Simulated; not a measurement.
System: ScBi, space group Fm-3m (No. 225) (cell built by us, not taken from a database).

The given structure:
```
Sc Bi
1.0
     0.00000    3.01538    3.01538
     3.01538    0.00000    3.01538
     3.01538    3.01538    0.00000
Sc Bi
1 1
Direct
  0.00000 0.00000 0.00000
  0.50000 0.50000 0.50000
```

How it was computed, with an electronic-structure code: periodic Kohn-Sham DFT of a crystal at fixed atoms, scaled to the stated factor times the given cell; pressure positive in compression, energy less spherical unpolarised free atoms. Level: PBE, no spin-orbit coupling.

```tsv
setting	value
method	all-electron LAPW
relativity	scalar
k mesh	10×10×10
occupations	Fermi–Dirac
smearing width	0.05 eV
basis error target	0.25 (meV/atom)
nucleus	Gaussian
```

V(given) is 27.42 Å³/atom.

Predict the energy less free atoms and pressure against V/V(given). The V/V(given) takes the values 0.941, 0.980, 1.000, 1.020, 1.060.

A third-order Birch–Murnaghan fit gives V0 = 27.41 Å³/atom, B0 = 58.4 GPa and B′ = 4.4. The energy less free atoms is −4.8794 eV/atom at V/V(given) 0.941 and −4.8828 eV/atom at 1.060; the lowest computed point is at V/V(given) 1.000 (−4.8991 eV/atom). The pressure falls from 4.071 GPa at V/V(given) 0.941 to −3.007 GPa at 1.060, and changes sign near 1.000.

```
V/V(given)  energy less free atoms (eV/atom)  pressure (GPa)
     0.941                           -4.8794           4.071
     0.980                           -4.8970           1.225
     1.000                           -4.8991          -0.005
     1.020                           -4.8971          -1.112
     1.060                           -4.8828          -3.007
```

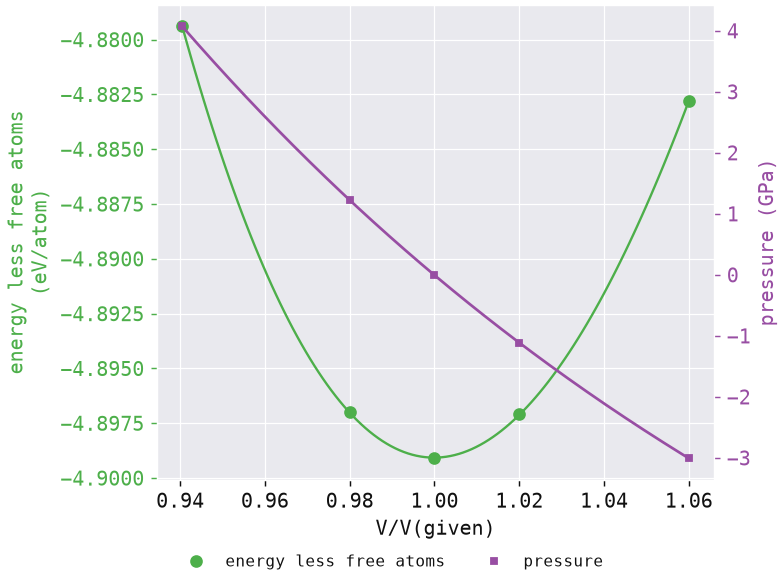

Note: no spin-orbit coupling on heavy atoms.

Run times: 5 timed runs behind this (inputs of 2 atoms) needed 11 to 18 s of wall time each (median 14 s), on one thread (processor not recorded). Launch command: `dft run input.yaml --threads 1 --pin off --max-ram 2048MiB --backend cpu --events-out ev --progress --plain --runs-dir out`. The program was a development build.
